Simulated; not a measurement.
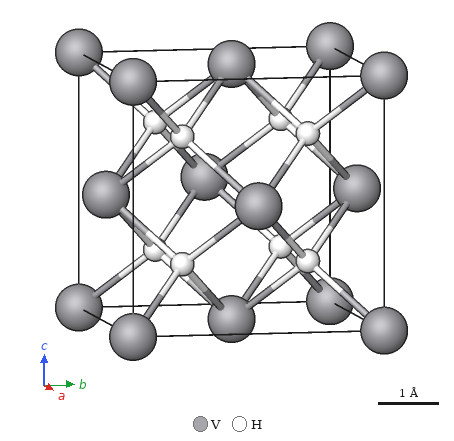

Drawn in the ball-and-stick manner and seen slightly off an axis. Atoms at the boundary of the conventional unit cell (the box) are drawn once for each face, edge or corner they touch. Cell: a = 4.33 Å, b = 4.33 Å, c = 4.33 Å, α = 90.00°, β = 90.00°, γ = 90.00°.

About the cell: it is a generated cell, made by putting these elements into a known structure type (the compound may or may not exist in this form), and it is unrelaxed. An electronic-structure calculation with the program was run on it.

In words:

The material is VH$_{2}$. Its lattice is face-centred cubic, its space group Fm-3m (No. 225). Among the common structure types it is fluorite (CaF₂ type). Atoms per cell: 12 (4 V, 8 H). Each V atom is coordinated by eight H in a cubic arrangement at about 1.9 Å. H bonds to four V in a tetrahedral arrangement at about 1.9 Å. Some metal-metal contacts may not be counted. The bonds build a three-dimensional framework.

The calculation: unnamed code, DFT, PAW plane waves, PBE, spin-orbit, with plane-wave cutoff 420 eV, k-points about 0.23 Å⁻¹ apart, Fermi-Dirac smearing of 0.039 eV, no moments seeded, so the run stays non-magnetic, spinor wavefunctions.

What is the band gap, if any?

No gap: in this calculation bands cross the Fermi level.

Give the Bader charge of each element.

V +1.21 e; H -0.60 e.

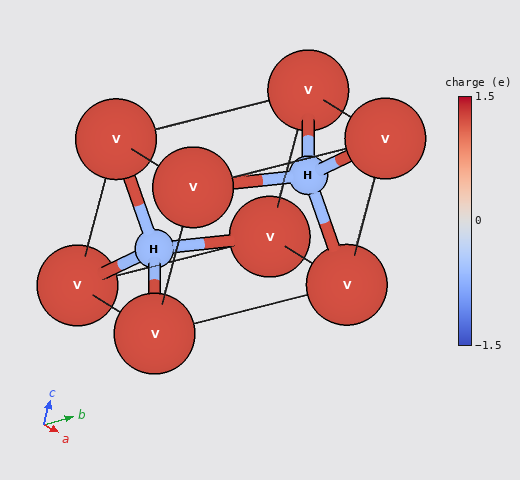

The atoms coloured by those charges. The run's cell of 3 atoms is drawn, so axes and origin can differ from the first picture.

Is this the optimised geometry for these settings?

No. All forces vanish to within 0.01 eV/Å. The pressure is -12.2 GPa, so the cell would contract.

The run behind this (3 atoms in its input) took 11 s on 2 threads (processor not recorded). The program was a development build.
